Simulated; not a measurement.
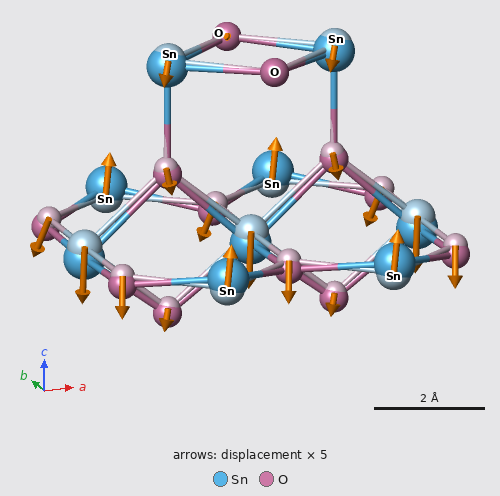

This is a relaxation of a slab of composition Sn₁₂O₂₄. The starting structure is drawn faded, the final one solid; orange arrows show the displacements, magnified 5 times.

A ball-and-stick model of the atoms within 4.2 Å of the atom that moves most (axes of the 2 × 1 repeat of the cell, outlined in the plane, without the vacuum (origin shifted)), seen slightly off an axis.

These are results of an electronic-structure code, DFT, PBEsol, PAW, plane waves, not measurements.

Input file:
```yaml
crystal:
  lattice:
    - [0.000000, 0.000000, 3.212101]
    - [4.769046, -4.769046, 0.000000]
    - [22.962778, 22.962778, 0.000000]
  atoms:
    - { symbol: Sn, position: [0.002273, 0.998062, 0.758030] }
    - { symbol: Sn, position: [0.993342, 0.498191, 0.239578] }
    - { symbol: Sn, position: [0.006806, 0.001736, 0.344289] }
    - { symbol: Sn, position: [0.996079, 0.504967, 0.448063] }
    - { symbol: Sn, position: [0.995868, 0.002053, 0.552020] }
    - { symbol: Sn, position: [0.006232, 0.499126, 0.656316] }
    - { symbol: Sn, position: [0.502250, 0.497512, 0.759275] }
    - { symbol: Sn, position: [0.499915, 0.996021, 0.240656] }
    - { symbol: Sn, position: [0.498490, 0.504573, 0.343465] }
    - { symbol: Sn, position: [0.491208, 0.002140, 0.448994] }
    - { symbol: Sn, position: [0.499794, 0.504140, 0.551472] }
    - { symbol: Sn, position: [0.502244, 0.999715, 0.654831] }
    - { symbol: O, position: [0.005471, 0.001778, 0.200304] }
    - { symbol: O, position: [0.994317, 0.497931, 0.303273] }
    - { symbol: O, position: [0.002779, 0.004809, 0.408164] }
    - { symbol: O, position: [0.000801, 0.499677, 0.512203] }
    - { symbol: O, position: [0.995696, 0.004802, 0.614845] }
    - { symbol: O, position: [0.999548, 0.502518, 0.719860] }
    - { symbol: O, position: [0.998120, 0.500061, 0.799788] }
    - { symbol: O, position: [0.992290, 0.998656, 0.281767] }
    - { symbol: O, position: [0.993664, 0.496874, 0.383778] }
    - { symbol: O, position: [0.000961, 0.000121, 0.488752] }
    - { symbol: O, position: [0.000422, 0.504646, 0.592205] }
    - { symbol: O, position: [0.993637, 0.001149, 0.697600] }
    - { symbol: O, position: [0.503363, 0.197776, 0.758724] }
    - { symbol: O, position: [0.505658, 0.692732, 0.240154] }
    - { symbol: O, position: [0.493965, 0.194465, 0.344107] }
    - { symbol: O, position: [0.499653, 0.692537, 0.447806] }
    - { symbol: O, position: [0.501308, 0.193740, 0.551101] }
    - { symbol: O, position: [0.503704, 0.691833, 0.655973] }
    - { symbol: O, position: [0.501765, 0.806508, 0.760218] }
    - { symbol: O, position: [0.510577, 0.303365, 0.240680] }
    - { symbol: O, position: [0.503599, 0.804210, 0.343906] }
    - { symbol: O, position: [0.501899, 0.308376, 0.448518] }
    - { symbol: O, position: [0.498058, 0.804540, 0.551478] }
    - { symbol: O, position: [0.502812, 0.305160, 0.655461] }
kpoints:
  mp_grid: { grid: [6, 3, 1] }
hamiltonian:
  xc: pbesol
scf:
  occupations: { method: fermi_dirac, width: 0.01 }
relax:
  f_tol: 0.03
  max_steps: 80
  escape_saddle: false
  adjacent_minimum: "off"
output:
  forces: true
  eigenvalues: true
  populations: true
```

Run as
```bash
dft run in.yaml --threads 8 --pin off --max-ram 118750MiB --runs-dir r --events-out ev --progress --plain --backend cuda --devices 0, --max-vram 170GiB
```

Q: What did the optimiser do to the structure, and how much energy did it gain?

A: Over 4 geometry steps the energy falls by 1.303 eV per cell of the calculation. The largest force component goes from 2.6 to 0.014 eV/Å. Sn8 moves most relative to the structure's centre: 0.23 Å at 8° to the normal (−c side). Largest moves by element: Sn 0.23 Å, O 0.20 Å. The cell doesn't change. Some distances before and after: Sn8–O13 2.087 → 1.990 Å, Sn8–O20 2.070 → 2.165 Å, Sn8–O26 2.046 → 2.123 Å, Sn8–O13 (another image) 2.059 → 1.990 Å. Bond angles that change, for instance: Sn8–O13–Sn8 101.5° → 107.6°, O13–Sn8–O13 101.5° → 107.6°, O20–Sn8–O20 100.5° → 95.8°. The run took 6.6 s on 1 × NVIDIA GB200 with 8 threads of Arm Neoverse-V2, peak memory 2 GiB.
